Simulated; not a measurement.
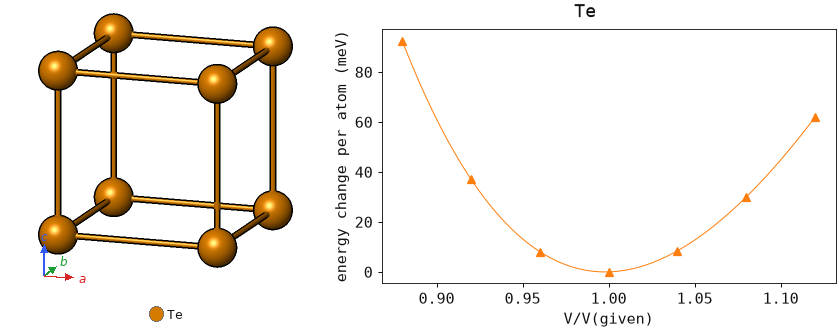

The plot gives the computed energy change per atom against V/V(given) for Te, space group Pm-3m (No. 221). The conventional cell is drawn beside the plot.

The given structure:
```yaml
crystal:
  lattice:
    - [3.20203, 0.00000, 0.00000]
    - [0.00000, 3.20203, 0.00000]
    - [0.00000, 0.00000, 3.20203]
  atoms:
    - { symbol: Te, position: [0.00000, 0.00000, 0.00000] }
```

Calculation: plane-wave DFT, scalar-relativistic PAW made under PBE with cores redone for the functional, no dispersion; the given relaxed cell is scaled uniformly, energy at zero smearing counts from the unscaled cell, pressure at the given Fermi-Dirac smearing is positive in compression. Level: PBE, no spin polarisation.

- wave cutoff: 420 eV
- smearing width: 0.1 eV
- k mesh: 11×11×11

V(given) is 32.83 Å³/atom.

From this curve and the settings, what does the calculation give for the pressure at the same points?

The pressure falls from 8.67 GPa at V/V(given) 0.88 to −4.35 GPa at 1.12, and changes sign near 1.00.

```
V/V(given)  pressure (GPa)
      0.88            8.67
      0.92            5.07
      0.96            2.22
      1.00           -0.04
      1.04           -1.83
      1.08           -3.24
      1.12           -4.35
```

Time and hardware: 7 timed runs behind this (PBE equation of state) needed 1.9 to 2.8 s of wall time each (median 2.2 s), on one thread of Intel Xeon Platinum 8259CL (Skylake/Cascade Lake). Launch command: `dft run input.yaml --threads 1 --pin off --max-ram 3584MiB --backend cpu --events-out ev --progress --plain --runs-dir out`. The hosts were shared with other jobs. The program was a development build.
